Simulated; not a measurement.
Ti36O71: several calculations on one system

### Relaxation

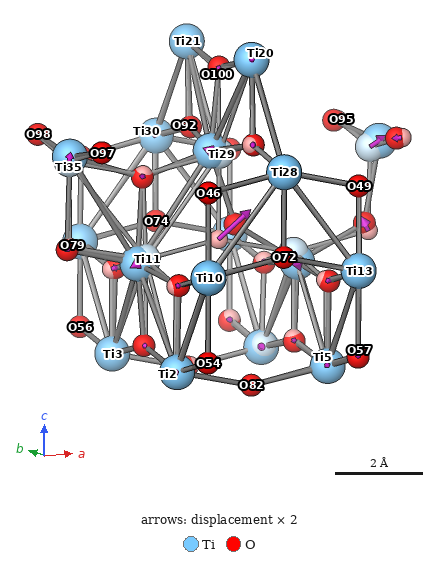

This is a relaxation of a defect cell of composition Ti₃₆O₇₁. The starting structure is drawn faded, the final one solid; purple arrows show the displacements, 2 times their true length.

A ball-and-stick model of the atoms within 5.0 Å of the atom that moves most (axes of the cell of the calculation (origin shifted)), seen slightly off an axis.

These are results of DFT, PBEsol, PAW, plane waves, not measurements. Set-up: plane-wave cutoff 420 eV; k-point mesh 1 × 1 × 1; mesh shifted by (0.25, 0.25, 0.25); no spin polarisation; atoms relaxed in a fixed cell; force threshold 0.03 eV/Å; at most 80 steps.

### Atoms of which element are displaced furthest, and by how much?

Oxygen: up to 0.53 Å, against 0.26 Å for titanium.

### Describe the change and its energy.

The energy falls by 1.858 eV per cell of the calculation in 16 geometry steps. The largest force component goes from 1.7 to 0.008 eV/Å. The forces were under the threshold at step 12 (counted from 0), but the run went on from there. The largest move is that of an O atom, 0.53 Å along [1 0 1]. Largest moves by element: O 0.53 Å, Ti 0.26 Å. The cell doesn't change. Among the contacts that change: O–Ti 1.867 → 2.576 Å, Ti–Ti 3.024 → 3.463 Å, Ti–Ti 3.050 → 3.409 Å, O–Ti 1.988 → 2.166 Å. Near contacts open, among them: O–Ti (1.87 → 2.58 Å). Among the angles between lasting bonds that change: Ti–O–Ti 101.3° → 140.7°, Ti–O–Ti 99.6° → 110.9°, Ti–O–Ti 156.4° → 145.3°. The run took 22 s on 1 × NVIDIA GB200 with 8 threads of Arm Neoverse-V2, peak memory 2 GiB.

### Relaxation

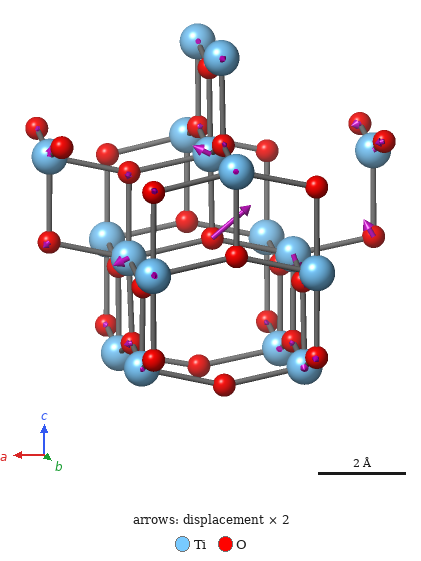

This is a relaxation of a defect cell of composition Ti₃₆O₇₁ (cell charge +2). The starting structure is drawn; purple arrows show the displacements, magnified 2 times.

Style: ball-and-stick. Shown: the atoms within 5.0 Å of the atom that moves most (axes of the cell of the calculation (origin shifted)), from a free direction.

Level of theory: DFT, PBEsol, PAW, plane waves. Set-up: plane-wave cutoff 420 eV; k-point mesh 1 × 1 × 1; mesh shifted by (0.25, 0.25, 0.25); no spin polarisation; atoms relaxed in a fixed cell; force threshold 0.03 eV/Å; at most 80 steps.

Which element moves most?

Answer. Oxygen: up to 0.59 Å, against 0.27 Å for titanium.

What happened in the run?

Answer. The atom that moves furthest is an O atom (0.59 Å along [−1 0 1]). By element the largest moves are O 0.59 Å, Ti 0.27 Å. The cell stays as it was. Among the contacts that change: O–Ti 1.993 → 2.744 Å, Ti–Ti 3.050 → 3.482 Å, Ti–Ti 3.024 → 3.400 Å, O–Ti 1.988 → 2.185 Å. Near contacts open, among them: O–Ti (1.99 → 2.74 Å). Among the angles between lasting bonds that change: Ti–O–Ti 103.3° → 146.8°, O–Ti–O 156.1° → 120.3°, O–Ti–O 178.5° → 151.0°. After 6 geometry steps the energy has fallen by 4.137 eV per cell of the calculation. Largest force component: 5.5 eV/Å at the start, 0.0082 eV/Å at the end. The run took 12 s on 1 × NVIDIA GB300 Max-Q with 8 threads of Arm Neoverse-V2, peak memory 2.2 GiB.

Limits of the set-up: the cell is charged, on a uniform background, and energies carry no finite-size correction.

### Defect

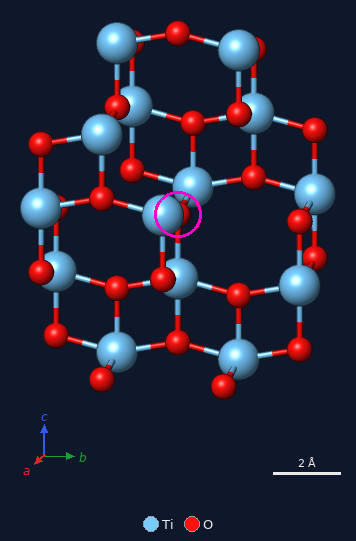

Perfect TiO$_{2}$. Style: ball-and-stick. Shown: the atoms within 6.0 Å of one point, in a slice 4.2 Å thick across the line of sight, slightly off an axis.

Theory: DFT, PBEsol, PAW, plane waves. Set-up: plane-wave cutoff 420 eV; k-point mesh 1 × 1 × 1; mesh shifted by (0.25, 0.25, 0.25); no spin polarisation. Fermi-Dirac smearing of 0.01 eV. The axes drawn are those of the host's conventional cell.

An oxygen atom is taken out (a vacancy) at the ringed place, in charge state 0. The supercell has 108 sites, and the atoms are relaxed at the host's cell.

Predict the relaxed surroundings of the defect.

Answer. Around the empty O site the host had 3 Ti at 1.93 to 1.98 Å; after relaxation the nearest atoms are 2 O at 1.95 to 2.23 Å, 3 Ti at 2.17 to 2.20 Å. Of the host's atoms, an oxygen atom moves furthest from its site, by 0.51 Å.

The relaxed defect, seen from the same direction:

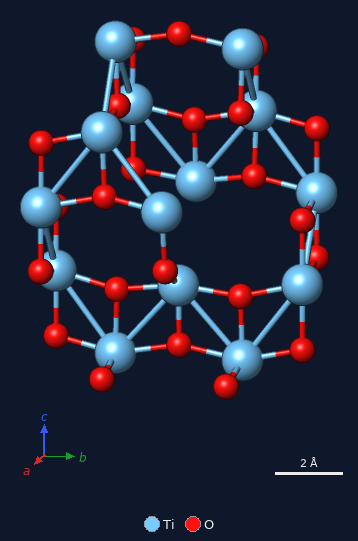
